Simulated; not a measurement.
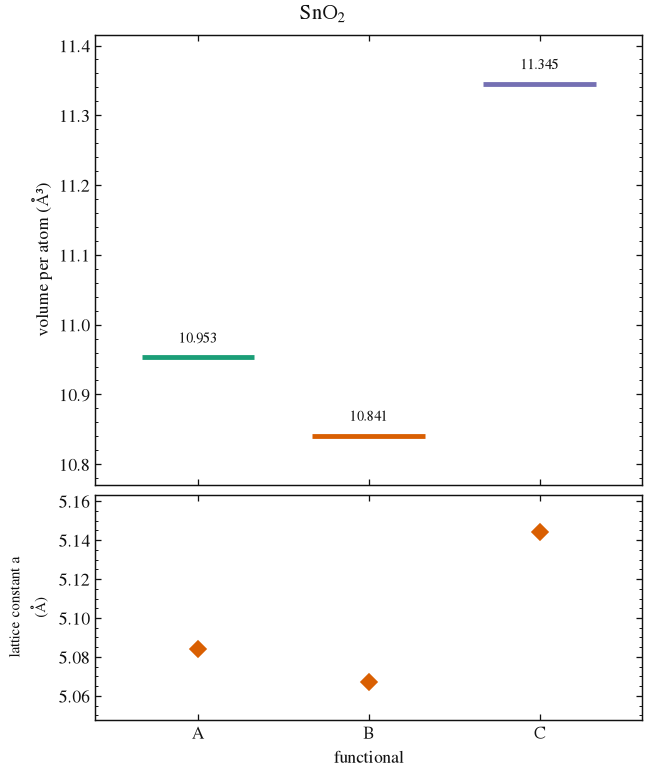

The figure shows the volume per atom by functional, with the lattice constant a below, for SnO₂. The labels are replaced by letters. In alphabetical order the cases are: PBE; PBEsol; r2SCAN.

Method: relaxed lattice of one prototype by several density functionals, zero stress, symmetry kept, spin-unpolarised plane waves.

```tsv
setting	value
prototype	cubic fluorite host
atoms in cell	3
periodic directions	3
```

Which letter stands for which functional?

A: PBEsol (11.0 Å³); B: r2SCAN (10.8 Å³); C: PBE (11.3 Å³).

Cost: 3 timed runs behind this (inputs of 3 atoms) took 3.5 to 7.3 s of wall time each, on 2 threads of AMD EPYC 7R13 (Zen 3). The machines were shared, and the program was a development build.
